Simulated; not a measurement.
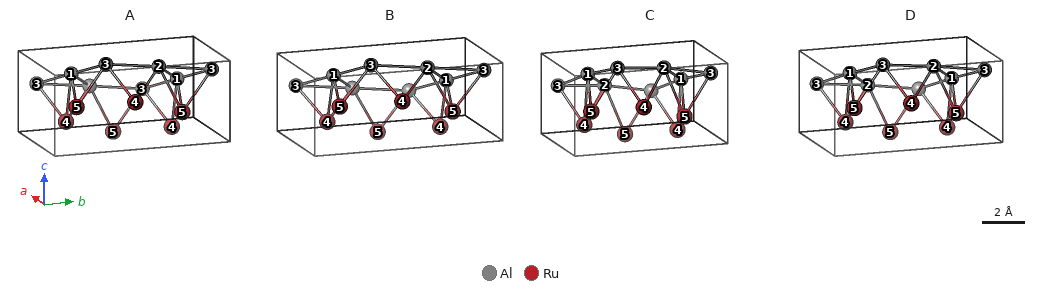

4 geometries from one relaxation of solid Al3Ru2 (a generated structure, set up in Cmm2) (coarse preliminary run), in shuffled order. The picture is a ball-and-stick view of the conventional cell (2 times the calculation's cell), seen from a free direction. Lengths and directions refer to the drawn axes.

All numbers below come from an electronic-structure code, DFT PBE, scalar-relativistic, plane waves, PAW. Settings: plane-wave cutoff 420 eV; k-point mesh 4 × 4 × 4; occupations gaussian; smearing width 0.1 eV; no spin polarisation; cell and atoms relaxed; force threshold 0.04 eV/Å; at most 70 steps.

Question: Put them in the order of the run, from the start to the converged end.

Answer: C, D, A, B. They are steps 0, 2, 3, 11, at +682 meV per atom, +108 meV per atom, +42.3 meV per atom relative to the last. The largest moves relative to the cell, 0.10 Å, are those of Al1 and Al2. Al1 goes along −c. By element the largest moves are Al 0.10 Å, Ru 0.10 Å. The drawn cell changes as follows: a 4.891 → 5.493 Å (+12.3 %), b 7.770 → 9.567 Å (+23.1 %), c 3.963 → 3.832 Å (−3.3 %); the volume changes by +33.7 %. Some distances before and after: Ru4–Ru5 2.670 → 3.185 Å, Al1–Al3 2.300 → 2.758 Å, Ru4–Ru5 (another image) 2.731 → 3.178 Å, Al1–Al2 2.446 → 2.747 Å. Bond angles that change, for instance: Al3–Ru4–Al3 112.0° → 100.5°, Al1–Ru4–Al2 56.8° → 67.0°, Al1–Ru4–Al1 110.5° → 100.7°. The space group (tolerance 0.01 Å) goes from Cmm2 (No. 35) to Cmmm (No. 65). Over 8 accepted moves (11 points after the start) the energy falls by 682 meV per atom. The largest force component goes from 3.8 to 0.00078 eV/Å. The pressure goes from 44.42 to −0.02 GPa. The line search rejected the trial step at point 6 of the run, counted from 0. The SCF was repeated twice at an unchanged geometry on a basis and grid sized afresh for the cell, which shifted the energy by 21.0 meV per atom at most. The run took 57 s on 1 thread of Intel(R) Xeon(R) Processor @ 2.70GHz (shared host), peak memory 0.38 GiB.

Limits of the set-up: the k-point mesh is coarse for a cell with partly filled bands.
